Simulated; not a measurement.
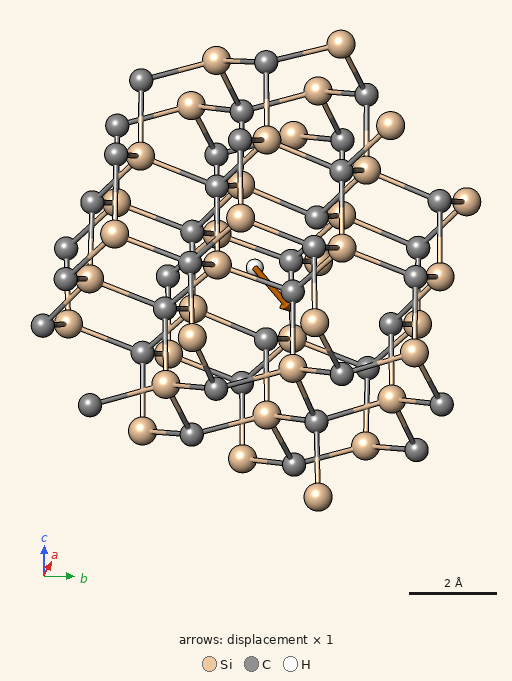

A relaxation of a defect cell of composition Si47C48H. The starting structure is drawn; orange arrows show the displacements, at their true length.

A ball-and-stick model of the atoms within 5.8 Å of the atom that moves most (axes of the cell of the calculation (origin shifted)), seen from a free direction.

Theory: DFT, PBEsol, PAW, plane waves. (plane-wave cutoff 420 eV; k-point mesh 1 × 1 × 1; mesh shifted by (0.25, 0.25, 0.25); collinear spin; atoms relaxed in a fixed cell; force threshold 0.03 eV/Å; at most 80 steps)

Which element moves most?

Answer. Hydrogen: up to 1.49 Å, against 0.21 Å for carbon.

What did the optimiser do to the structure, and how much energy did it gain?

Answer. The atom that moves furthest is the H atom (1.49 Å roughly along [−1 1 −1]). By element the largest moves are H 1.49 Å, C 0.21 Å, Si 0.09 Å. The cell doesn't change. Some distances before and after: H–Si 1.950 → 3.188 Å, C–H 2.023 → 1.109 Å, C–Si 1.795 → 1.886 Å, C–Si 1.926 → 1.853 Å. New near contacts form: C–H (2.02 → 1.11 Å). Bond angles that change, for instance: C–Si–C 111.1° → 103.5°, Si–C–Si 107.5° → 115.0°, C–Si–C 110.0° → 103.4°. Over 10 geometry steps the energy falls by 5.298 eV per cell of the calculation. Largest force component: 2.5 eV/Å at the start, 0.028 eV/Å at the end. The program noted that the starting moments weren't kept. The run may lie on a higher electronic state than the lowest, so the end point isn't shown to be the ground-state structure.

Timing: the run behind this (96 atoms in its input, 3 SCF iterations) needed 6 min of wall time on 7 threads of Arm Neoverse V2. The command was `dft run in.yaml --threads 7 --pin off --max-ram 13300MiB --runs-dir r --events-out ev --progress --plain`. The host was shared with other jobs. The program was a development build.
